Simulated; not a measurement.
# Dielectric response of CdS (10-10) films, part 2 of 5

Wanted: ε of wurtzite CdS (10-10) by finite fields on slabs, and the band edges against the vacuum where run.

Plane-wave DFT, PBE, built-in PAW (set soft_1); PAW set soft_1 (the session's first sound run).

So far, gap on the k-mesh (eV): step 2 (relaxing the film, 12 atoms, units 3) 1.45.

**3. The relaxed film, single point, 12 atoms, units 3**

The film was relaxed beforehand; a single point on the relaxed positions gives its levels and potential.

Contents of input.yaml:

```yaml
crystal:
  lattice:
    - [4.14, 0.0, 0.0]
    - [0.0, 6.72, 0.0]
    - [0.0, 0.0, 26.3658054006]
  atoms:
    - { symbol: Cd, position: [0.0, 0.0450316743, 0.3592363892] }
    - { symbol: S, position: [0.0, 0.3831200461, 0.3268963249] }
    - { symbol: Cd, position: [0.5, 0.4833221236, 0.3754993702] }
    - { symbol: S, position: [0.5, 0.866596851, 0.3882857044] }
    - { symbol: Cd, position: [0.5, -0.0133229583, 0.4821977132] }
    - { symbol: S, position: [0.5, 0.3662522576, 0.4709848571] }
    - { symbol: Cd, position: [0.0, 0.4866770433, 0.5178022869] }
    - { symbol: S, position: [0.0, 0.8662522559, 0.5290151439] }
    - { symbol: Cd, position: [0.0, -0.0166778722, 0.6245006279] }
    - { symbol: S, position: [0.0, 0.3665968562, 0.6117142972] }
    - { symbol: Cd, position: [0.5, 0.5450316757, 0.6407636101] }
    - { symbol: S, position: [0.5, 0.8831200468, 0.6731036751] }
kpoints:
  mp_grid: { grid: [6, 4, 1] }
hamiltonian:
  xc: pbe
  pseudopotentials: { kind: paw, paw: { folder: soft_1 } }
scf:
  occupations: { method: fixed }
  convergence: { dr2_threshold: 1.0e-09 }
efield:
  axis: 3
  dipole_correction: true
  ramp_position: 0.97
  ramp_width: 0.06
output:
  eigenvalues: true
  write_potential: true
  write_density: true
  volumetric_format: npy
```

Launch:

```console
> dft run input.yaml --threads 4 --pin off --max-ram 8192MiB --backend cpu --events-out ev --progress --plain --runs-dir out
```

Numbers of over 12 decimals in the logs are rounded to 6 here.

The log of the run:

```text
[...]
Crystal: 12 atoms, lattice volume = 733.518 Å³
Basis set: ecut = 420 eV, 14327 PW (Γ)
Bands: 94, of which v1, the nominal top of the filled ones, is band 78 counted from 1 (77 counted from 0)
Symmetry: 2 space group operations
k-points: 12 of 24 (time reversal used)
[...]
SCF iter   1: F=—  HF=-54950.073833 eV  |F-HF|=—  |Δ(HF+E_count)|=         —  Δρ=2.73e-2  dr2=1.25e1  ethr=3.10e-3  p=0.000 e·Å  D=1.64e-14 V/Å  ΔV_dip=-0.00 eV  dr2_dipole=1.16e-8  V_vac-E_F(+/−)=6.72/6.72 eV  ⟨swp⟩=5.9  Hψ=4305  notcnv=0  defer=155
[...]
SCF iter  12: F=-54946.245244 eV  HF=-54946.245244 eV  |F-HF|=6.40e-10  |Δ(HF+E_count)|=   1.99e-9  Δρ=2.06e-7  dr2=9.06e-10  ethr=1.00e-12  p=0.000 e·Å  D=1.72e-6 V/Å  ΔV_dip=-0.00 eV  dr2_dipole=2.60e-10  V_vac-E_F(+/−)=5.91/5.91 eV  ⟨swp⟩=27.1  Hψ=6275  notcnv=0
the search or the solves at the SCF's close may have found levels that the self-consistency loop had missed (the run counts none). By its estimate they hold under 1e-12 electrons; where the run keeps them, the occupations were computed again with them
SCF 1 converged in 12 iterations: F = -54946.245244 eV  dr2 = 9.06e-10
[...]
SCF converged after 12 iterations
Free energy (F): -54946.245244 eV
[...]
Internal energy: -54946.245244 eV  (E = F + TS)
E sigma→0 (E₀):  -54946.245244 eV
Fermi energy:    -0.671619 eV
Dipole field:    D = -0.000010 V/Å  (p = -0.000039 e·Å, saw-weighted, corrected)
Work function:   Φ+ = 5.9117 eV   Φ− = 5.9115 eV
[...]
--- Band table (eV; the first three rows and the last of 12) ---
  k-point 0: bands = [... 74 lower, -1.1391, -0.9587, -0.8063, -0.6716, 0.7769, 1.5731, 2.3535, 2.5477, ... 12 higher]
  k-point 1: bands = [... 74 lower, -1.1484, -1.0942, -0.9449, -0.7993, 1.3938, 1.8322, 2.3945, 2.4301, ... 12 higher]
  k-point 2: bands = [... 74 lower, -1.1552, -1.1552, -1.0408, -1.0407, 2.1281, 2.1281, 2.4330, 2.4330, ... 12 higher]
  k-point 11: bands = [... 74 lower, -1.8722, -1.8722, -1.6834, -1.6833, 2.7428, 2.7428, 2.9893, 2.9894, ... 12 higher]
```

The job ended after 28 s (4 threads of Arm Neoverse V2, shared host; peak memory 2 GiB).

In the SCF lines HF is the Harris–Foulkes energy and dr2 the Hartree energy of the density residual, in eV; the loop may stop once dr2 is under the threshold and the program's other checks hold. Hψ counts applications of the Hamiltonian.

This step gave:

```yaml
dipole_along_the_normal: -3.89e-5 e·Å
```

Running mean over 3.585 Å of the planar mean; the ramp of the sawtooth is left out. Electron's electrostatic potential energy less the highest filled level against z:

| z (Å) | electron's electrostatic potential energy less the highest filled level (eV) |
| --- | --- |
| 4 | 5.91 |
| 5 | 5.90 |
| 6 | 5.77 |
| 7 | 4.43 |
| 8 | 1.65 |
| 9 | -1.05 |
| 10 | -1.47 |
| 11 | -1.73 |
| 12 | -1.43 |
| 13 | -1.54 |
| 14 | -1.40 |
| 15 | -1.72 |
| 16 | -1.55 |
| 17 | -1.38 |
| 18 | 0.443 |
| 19 | 3.54 |
| 20 | 5.49 |
| 21 | 5.89 |
| 22 | 5.91 |
| 23 | 5.91 |

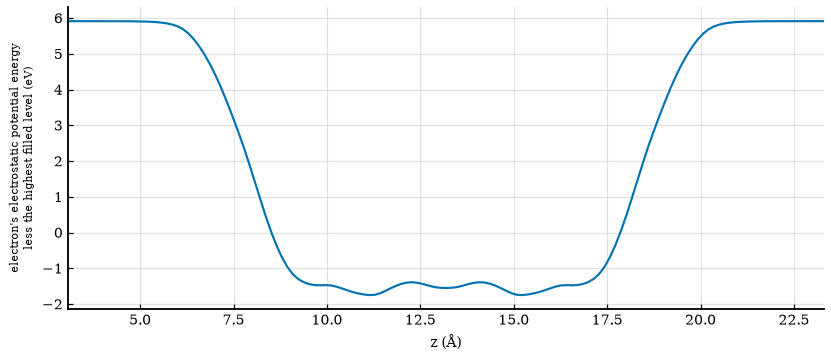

Electron's electrostatic potential energy less the highest filled level, plotted against z.

The gap is 1.45 eV, with the valence edge 5.91 eV and the conduction edge 4.46 eV under the upper vacuum level.

**4. Atoms held, 12 atoms, units 3, field 0.1 V/Å**

A sawtooth potential applies the field, turning back in the middle of the vacuum. With the dipole correction the typed value is the field outside the slab. The induced dipole is small, so the SCF threshold is tight.

Edit input.yaml of step 3 so:

```diff
@@ -25,3 +25,3 @@
   occupations: { method: fixed }
-  convergence: { dr2_threshold: 1.0e-09 }
+  convergence: { dr2_threshold: 1.0e-10 }
 efield:
@@ -29,6 +29,6 @@
   dipole_correction: true
-  ramp_position: 0.97
-  ramp_width: 0.06
+  ramp_position: 0.967
+  ramp_width: 0.0659
+  amplitude: 0.1
 output:
-  eigenvalues: true
   write_potential: true
```

The log of the run:

```text
[...]
Crystal: 12 atoms, lattice volume = 733.518 Å³
Basis set: ecut = 420 eV, 14327 PW (Γ)
Bands: 94, of which v1, the nominal top of the filled ones, is band 78 counted from 1 (77 counted from 0)
Symmetry: 2 space group operations
k-points: 12 of 24 (time reversal used)
[...]
SCF iter   1: F=—  HF=-54950.081764 eV  |F-HF|=—  |Δ(HF+E_count)|=         —  Δρ=2.73e-2  dr2=1.25e1  ethr=3.10e-3  p=0.160 e·Å  D=3.94e-2 V/Å  ΔV_dip=-1.04 eV  dr2_dipole=1.62e-3  V_vac-E_F(+/−)=7.37/6.01 eV  ⟨swp⟩=5.9  Hψ=4217  notcnv=0  defer=157
[...]
SCF iter  14: F=-54946.252334 eV  HF=-54946.252334 eV  |F-HF|=2.91e-11  |Δ(HF+E_count)|=  1.67e-10  Δρ=4.75e-8  dr2=1.48e-11  ethr=1.00e-12  p=0.142 e·Å  D=3.50e-2 V/Å  ΔV_dip=-0.92 eV  dr2_dipole=9.39e-15  V_vac-E_F(+/−)=6.60/5.12 eV  ⟨swp⟩=21.8  Hψ=6109  notcnv=0
SCF 1 converged in 14 iterations: F = -54946.252334 eV  dr2 = 1.48e-11
[...]
SCF converged after 14 iterations
[...]
Free energy (F): -54946.252334 eV
[...]
Internal energy: -54946.252334 eV  (E = F + TS)
E sigma→0 (E₀):  -54946.252334 eV
Fermi energy:    -0.650518 eV
Dipole field:    D = 0.034981 V/Å  (p = 0.141803 e·Å, saw-weighted, corrected)
Work function:   not extracted (applied field tilts the vacuum); planar V_es + V_field profile in the machine report
[...]
--- Band table (eV; the first three rows and the last of 12) ---
  k-point 0: bands = [... 74 lower, -1.1386, -0.9526, -0.8259, -0.6505, 0.7736, 1.5736, 2.3512, 2.5487, ... 12 higher]
  k-point 1: bands = [... 74 lower, -1.1560, -1.0756, -0.9634, -0.7792, 1.3877, 1.8347, 2.3917, 2.4312, ... 12 higher]
  k-point 2: bands = [... 74 lower, -1.2058, -1.1018, -1.0967, -0.9825, 2.0857, 2.1646, 2.4222, 2.4417, ... 12 higher]
  k-point 11: bands = [... 74 lower, -1.8615, -1.8542, -1.7493, -1.6162, 2.7266, 2.7560, 2.9430, 3.0249, ... 12 higher]
```

Elapsed: 28 s, on 4 threads; peak memory 2 GiB.

This step gave:

* gap on the k-mesh: 1.424 eV
* dipole along the normal: 0.1418 e·Å

The dipole is 0.142 e·Å, and the gap on the mesh 1.424 eV.

**5. Atoms held, 12 atoms, units 3, field -0.1 V/Å**

Edit input.yaml of step 4 so:

```diff
@@ -31,3 +31,3 @@
   ramp_width: 0.0659
-  amplitude: 0.1
+  amplitude: -0.1
 output:
```

The log of the run:

```text
[...]
Crystal: 12 atoms, lattice volume = 733.518 Å³
Basis set: ecut = 420 eV, 14327 PW (Γ)
Bands: 94, of which v1, the nominal top of the filled ones, is band 78 counted from 1 (77 counted from 0)
Symmetry: 2 space group operations
k-points: 12 of 24 (time reversal used)
[...]
k-point 0: bands = [... 74 lower, -1.1387, -0.9528, -0.8261, -0.6507, 0.7734, 1.5734, 2.3510, 2.5485, ... 12 higher]
  k-point 1: bands = [... 74 lower, -1.1562, -1.0757, -0.9635, -0.7794, 1.3876, 1.8345, 2.3915, 2.4311, ... 12 higher]
  k-point 2: bands = [... 74 lower, -1.2060, -1.1019, -1.0969, -0.9827, 2.0856, 2.1644, 2.4221, 2.4415, ... 12 higher]
  k-point 11: bands = [... 74 lower, -1.8617, -1.8544, -1.7495, -1.6164, 2.7264, 2.7559, 2.9429, 3.0248, ... 12 higher]
[key lines of the parts left out:]
SCF converged after 14 iterations
Free energy (F): -54946.252334 eV
Fermi energy:    -0.650694 eV
Dipole field:    D = -0.034981 V/Å  (p = -0.141803 e·Å, saw-weighted, corrected)
```

The job ended after 28 s (4 threads; peak memory 2 GiB).

The dipole is -0.142 e·Å, and the gap on the mesh 1.424 eV.

**6. Response with the atoms held, 12 atoms, units 3**

This step: plane-wave DFT, PBE, built-in PAW (set soft_1); response to a field along the normal, atoms held; PAW set soft_1.

The two fields give this film's response with the atoms held: the electronic part.

Numbers from this step:

| Item | Value |
| --- | --- |
| equivalent conductor thickness p/(ε₀AE) | 9.223 Å |
| distance between the outer atoms | 9.128 Å |
| thickness | 10.76 Å |
| inner field over outer field | 0.1644 |
| local ε in the middle | 6.083 |

Local field over the applied field, running mean. From the potentials at -0.1 and 0.1 V/Å; running mean over 3.585 Å, taken twice. Table of local field over applied field by z:

| z (Å) | local field over applied field |
| --- | --- |
| 4 | 0.910 |
| 5 | 0.959 |
| 6 | 0.871 |
| 7 | 0.714 |
| 8 | 0.518 |
| 9 | 0.341 |
| 10 | 0.226 |
| 11 | 0.176 |
| 12 | 0.164 |
| 13 | 0.164 |
| 14 | 0.164 |
| 15 | 0.169 |
| 16 | 0.201 |
| 17 | 0.290 |
| 18 | 0.448 |
| 19 | 0.644 |
| 20 | 0.821 |
| 21 | 0.934 |
| 22 | 0.979 |

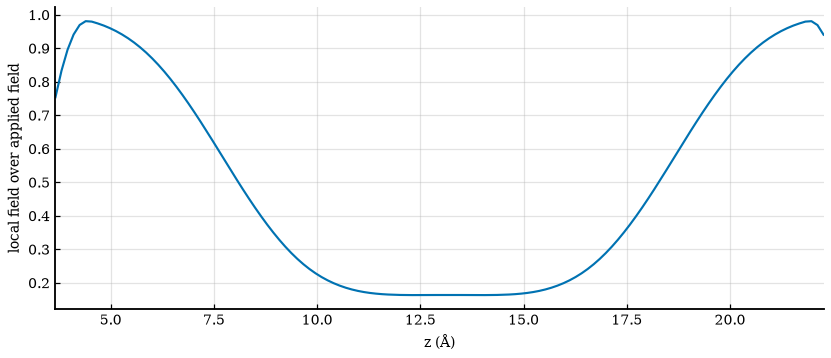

Local field over applied field against z.

The induced electron density oscillates, so the rows of the table below give means over windows of 2 Å about each position, cut where the curve ends. Its maxima inside the range that stand out by 2 % of the span (Å: e/Å³ per V/Å): 7.8: 0.00261, 12.6: 0.00114, 16.1: 0.00136. Its minima: 10.3: -0.00136, 13.8: -0.00114, 18.6: -0.00261.

Electrons, planar mean, per unit field. The induced electron density by z; means over each step:

| z (Å) | induced electron density (e/Å³ per V/Å) |
| --- | --- |
| 4 | 7.2e-6 |
| 6 | 3.4e-4 |
| 8 | 0.00202 |
| 10 | -2.8e-4 |
| 12 | 5.1e-4 |
| 14 | -5.1e-4 |
| 16 | 5.2e-4 |
| 18 | -0.00197 |
| 20 | -6.4e-4 |
| 22 | -1.8e-5 |

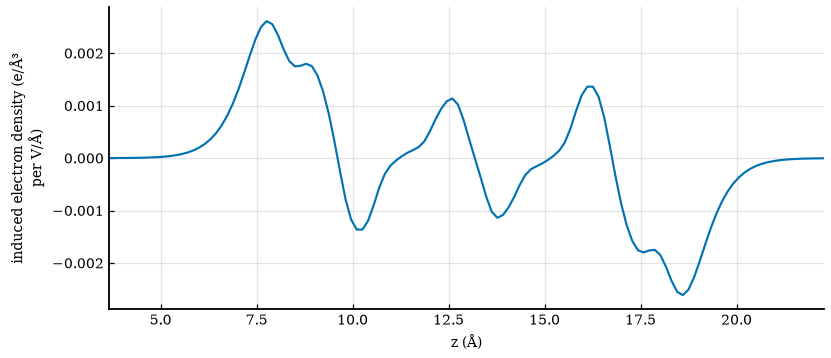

Induced electron density against z.

By hand: between -0.1 and 0.1 V/Å the dipole changes by 0.2836 e·Å, a slope of 1.418 e·Å²/V. A perfect conductor of thickness t has p = ε₀AEt, so t = 180.95 × 1.418 / 27.821 = 9.22 Å (e/ε₀ = 180.95 V·Å, A in Å²).

The induced dipole is that of a conductor 9.22 Å thick.

**7. Field on, atoms free, 12 atoms, field 0.05 V/Å**

This step: plane-wave DFT, PBE, built-in PAW (set soft_1); PAW set soft_1.

Now the atoms may follow the field. A weak field makes forces of meV/Å to tens of meV/Å, so the force tolerance is set well below the usual one.

Edit input.yaml of step 5 so:

```diff
@@ -29,5 +29,8 @@
   dipole_correction: true
-  ramp_position: 0.967
-  ramp_width: 0.0659
-  amplitude: -0.1
+  ramp_position: 0.97
+  ramp_width: 0.06
+  amplitude: 0.05
+relax:
+  f_tol: 0.0006
+  max_steps: 70
 output:
```

The log of the run:

```text
[...]
Crystal: 12 atoms, lattice volume = 733.518 Å³
Basis set: ecut = 420 eV, 14327 PW (Γ), exchange–correlation on 60×90×360 points (8 copies of the dense FFT grid, shifted against one another)
Bands: 94, of which v1, the nominal top of the filled ones, is band 78 counted from 1 (77 counted from 0)
Symmetry: 2 space group operations
k-points: 12 of 24 (time reversal used)
[...]
SCF iter   1: F=—  HF=-54950.075134 eV  |F-HF|=—  |Δ(HF+E_count)|=         —  Δρ=2.73e-2  dr2=1.25e1  ethr=3.10e-3  p=0.080 e·Å  D=1.97e-2 V/Å  ΔV_dip=-0.52 eV  dr2_dipole=4.07e-4  V_vac-E_F(+/−)=7.05/6.36 eV  ⟨swp⟩=6.1  Hψ=4250  notcnv=0  defer=162
[...]
SCF iter  14: F=-54946.246795 eV  HF=-54946.246795 eV  |F-HF|=5.09e-11  |Δ(HF+E_count)|=  2.69e-10  Δρ=5.16e-8  dr2=1.85e-11  ethr=1.00e-12  p=0.071 e·Å  D=1.75e-2 V/Å  ΔV_dip=-0.46 eV  dr2_dipole=2.70e-14  V_vac-E_F(+/−)=6.26/5.52 eV  ⟨swp⟩=7.4  Hψ=5501  notcnv=0
SCF 1 converged in 14 iterations: F = -54946.246795 eV  dr2 = 1.85e-11
[...]
relax step   1: F+E_penalty+E_count = -54946.24679485 eV  Δ(F+E_penalty+E_count) = +0.000e0 eV  max|allowed force component| = 1.938e-2 eV/Å  Δτ_max = 0.0000 Å  (14 SCF iters, accepted)
[...]
SCF iter   8: F=-54946.246932 eV  HF=-54946.246932 eV  |F-HF|=7.28e-12  |Δ(HF+E_count)|=  5.82e-10  Δρ=7.62e-8  dr2=3.92e-11  ethr=1.00e-12  p=0.076 e·Å  D=1.88e-2 V/Å  ΔV_dip=-0.50 eV  dr2_dipole=2.15e-12  V_vac-E_F(+/−)=6.25/5.54 eV  ⟨swp⟩=8.0  Hψ=5891  notcnv=0
SCF 2 converged in 8 iterations: F = -54946.246932 eV  dr2 = 3.92e-11
relax step   2: F+E_penalty+E_count = -54946.24693196 eV  Δ(F+E_penalty+E_count) = -1.371e-4 eV  max|allowed force component| = 1.935e-3 eV/Å  Δτ_max = 0.0029 Å  (8 SCF iters, accepted)
SCF iter   1: F=—  HF=-54946.246880 eV  |F-HF|=—  |Δ(HF+E_count)|=         —  Δρ=1.47e-5  dr2=2.43e-6  ethr=6.78e-8  p=0.076 e·Å  D=1.88e-2 V/Å  ΔV_dip=-0.50 eV  dr2_dipole=7.79e-9  V_vac-E_F(+/−)=6.25/5.54 eV  ⟨swp⟩=3.9  Hψ=2133  notcnv=0  defer=167
[...]
SCF iter   6: F=-54946.246934 eV  HF=-54946.246934 eV  |F-HF|=6.55e-11  |Δ(HF+E_count)|=  7.06e-10  Δρ=1.22e-7  dr2=8.96e-11  ethr=1.00e-12  p=0.076 e·Å  D=1.88e-2 V/Å  ΔV_dip=-0.50 eV  dr2_dipole=4.70e-12  V_vac-E_F(+/−)=6.25/5.54 eV  ⟨swp⟩=8.0  Hψ=5996  notcnv=0
SCF 3 converged in 6 iterations: F = -54946.246934 eV  dr2 = 8.96e-11
relax step   3: F+E_penalty+E_count = -54946.24693414 eV  Δ(F+E_penalty+E_count) = -2.178e-6 eV  max|allowed force component| = 7.380e-4 eV/Å  Δτ_max = 0.0008 Å  (6 SCF iters, accepted)
SCF iter   1: F=—  HF=-54946.246935 eV  |F-HF|=—  |Δ(HF+E_count)|=         —  Δρ=7.63e-6  dr2=4.32e-7  ethr=4.65e-9  p=0.076 e·Å  D=1.88e-2 V/Å  ΔV_dip=-0.50 eV  dr2_dipole=3.10e-9  V_vac-E_F(+/−)=6.25/5.54 eV  ⟨swp⟩=3.2  Hψ=2134  notcnv=0  defer=134
[...]
SCF iter   6: F=-54946.246934 eV  HF=-54946.246934 eV  |F-HF|=2.91e-11  |Δ(HF+E_count)|=  2.18e-10  Δρ=5.92e-8  dr2=1.68e-11  ethr=1.00e-12  p=0.076 e·Å  D=1.89e-2 V/Å  ΔV_dip=-0.50 eV  dr2_dipole=3.81e-13  V_vac-E_F(+/−)=6.25/5.54 eV  ⟨swp⟩=7.0  Hψ=5424  notcnv=0
SCF 4 converged in 6 iterations: F = -54946.246934 eV  dr2 = 1.68e-11
relax step   4: F+E_penalty+E_count = -54946.24693446 eV  Δ(F+E_penalty+E_count) = -3.232e-7 eV  max|allowed force component| = 2.257e-4 eV/Å  Δτ_max = 0.0004 Å  (6 SCF iters, accepted)
NSCF: frozen V_eff on 12 k-points
[...]
SCF converged after 6 iterations
[...]
Free energy (F): -54946.246934 eV
[...]
Internal energy: -54946.246934 eV  (E = F + TS)
E sigma→0 (E₀):  -54946.246934 eV
Fermi energy:    -0.670121 eV
Dipole field:    D = 0.018851 V/Å  (p = 0.076417 e·Å, saw-weighted, corrected)
Work function:   not extracted (applied field tilts the vacuum); planar V_es + V_field profile in the machine report
[...]
--- Forces (eV/Å), atoms counted from 1 ---
  atom   1  Cd     0.00000000     0.00017307    -0.00010852
  atom   2  S      0.00000000    -0.00010823     0.00010076
  atom   3  Cd     0.00000000     0.00009451     0.00002744
  atom   4  S      0.00000000    -0.00006623     0.00002477
  atom   5  Cd     0.00000000    -0.00004602     0.00017681
  atom   6  S      0.00000000    -0.00005713    -0.00022542
  atom   7  Cd     0.00000000    -0.00009356     0.00014355
  atom   8  S      0.00000000     0.00007672    -0.00005922
  atom   9  Cd     0.00000000    -0.00009150    -0.00008780
  atom  10  S      0.00000000     0.00022565    -0.00000784
  atom  11  Cd     0.00000000    -0.00018801    -0.00005068
  atom  12  S      0.00000000     0.00008005     0.00006619
  max |Σ_I F_I| component: 6.74e-7 eV/Å
--- Band table (eV; the first three rows and the last of 12) ---
  k-point 0: bands = [... 74 lower, -1.1393, -0.9585, -0.8083, -0.6701, 0.7763, 1.5729, 2.3525, 2.5473, ... 12 higher]
  k-point 1: bands = [... 74 lower, -1.1504, -1.0918, -0.9467, -0.7979, 1.3928, 1.8321, 2.3936, 2.4297, ... 12 higher]
  k-point 2: bands = [... 74 lower, -1.1734, -1.1374, -1.0559, -1.0259, 2.1168, 2.1378, 2.4268, 2.4382, ... 12 higher]
  k-point 11: bands = [... 74 lower, -1.8732, -1.8698, -1.7050, -1.6620, 2.7364, 2.7470, 2.9780, 2.9998, ... 12 higher]
--- Relaxed structure (4 steps of the walk, 4 accepted, 0 SCFs on fresh bases) ---
  F+E_penalty+E_count = -54946.24693446 eV   max|allowed force component| = 2.257e-4 eV/Å
  atoms:
    - { symbol: Cd, position: [0.0, 0.045401, 0.359358] }
    - { symbol: S, position: [0.0, 0.383311, 0.326828] }
    - { symbol: Cd, position: [0.5, 0.483476, 0.375541] }
    - { symbol: S, position: [0.5, 0.866775, 0.388215] }
    - { symbol: Cd, position: [0.5, -0.013328, 0.482225] }
    - { symbol: S, position: [0.5, 0.366307, 0.470919] }
    - { symbol: Cd, position: [0.0, 0.486619, 0.517850] }
    - { symbol: S, position: [0.0, 0.866259, 0.528945] }
    - { symbol: Cd, position: [0.0, -0.016836, 0.624545] }
    - { symbol: S, position: [0.0, 0.366395, 0.611670] }
    - { symbol: Cd, position: [0.5, 0.544675, 0.640864] }
    - { symbol: S, position: [0.5, 0.882945, 0.673040] }
```

It took 59 s on 4 threads; peak memory 1.8 GiB; 3.9 min of CPU time.

No atom moved by 0.005 Å in the relaxation.

This step gave:

| Item | Value |
| --- | --- |
| gap on the k-mesh | 1.446 eV |
| dipole along the normal | 0.07642 e·Å |

The relaxation took 4 steps and lowered the energy by 1.4e-4 eV; the largest force on the free atoms ends at 2.3e-4 eV/Å.

The dipole is 0.0764 e·Å, and the gap on the mesh 1.446 eV.

**8. Field on, atoms free, 12 atoms, field -0.05 V/Å**

The opposite sign, again from the field-free geometry; the difference of the two cancels what relaxes without a field.

Edit input.yaml of step 7 so:

```diff
@@ -31,3 +31,3 @@
   ramp_width: 0.06
-  amplitude: 0.05
+  amplitude: -0.05
 relax:
```

The log of the run:

```text
[...]
Crystal: 12 atoms, lattice volume = 733.518 Å³
Basis set: ecut = 420 eV, 14327 PW (Γ), exchange–correlation on 60×90×360 points (8 copies of the dense FFT grid, shifted against one another)
Bands: 94, of which v1, the nominal top of the filled ones, is band 78 counted from 1 (77 counted from 0)
Symmetry: 2 space group operations
k-points: 12 of 24 (time reversal used)
[...]
- { symbol: Cd, position: [0.5, -0.013381, 0.482150] }
    - { symbol: S, position: [0.5, 0.366259, 0.471055] }
    - { symbol: Cd, position: [0.0, 0.486672, 0.517775] }
    - { symbol: S, position: [0.0, 0.866307, 0.529081] }
    - { symbol: Cd, position: [0.0, -0.016524, 0.624459] }
    - { symbol: S, position: [0.0, 0.366775, 0.611785] }
    - { symbol: Cd, position: [0.5, 0.545401, 0.640642] }
    - { symbol: S, position: [0.5, 0.883311, 0.673172] }
[key lines of the parts left out:]
SCF converged after 6 iterations
Free energy (F): -54946.246934 eV
Fermi energy:    -0.670121 eV
Dipole field:    D = -0.018851 V/Å  (p = -0.076417 e·Å, saw-weighted, corrected)
```

Run time: 59 s. Hardware: 4 threads; peak memory 1.8 GiB; 3.9 min of CPU time.

No atom moved by 0.005 Å in the relaxation.

The relaxation took 4 steps and lowered the energy by 1.4e-4 eV; the largest force on the free atoms ends at 2.3e-4 eV/Å.

The dipole is -0.0764 e·Å, and the gap on the mesh 1.446 eV.

(Continued in part 3 of 5.)

[Logs are printed without paths, hosts, clocks, repeated set-up lines and the standing remarks that a program may print on its own settings, such as how far it seeks lower states.]

[Hosts, paths, dates, database ids (printed as entryN), source tags and the programs' standing remarks are cut or masked in the printed files.]

[Maps of the electrostatic potential energy from the program leave out the sawtooth potential of an applied field or a dipole correction, so their vacuum need not be flat; planar profiles and work functions include it.]
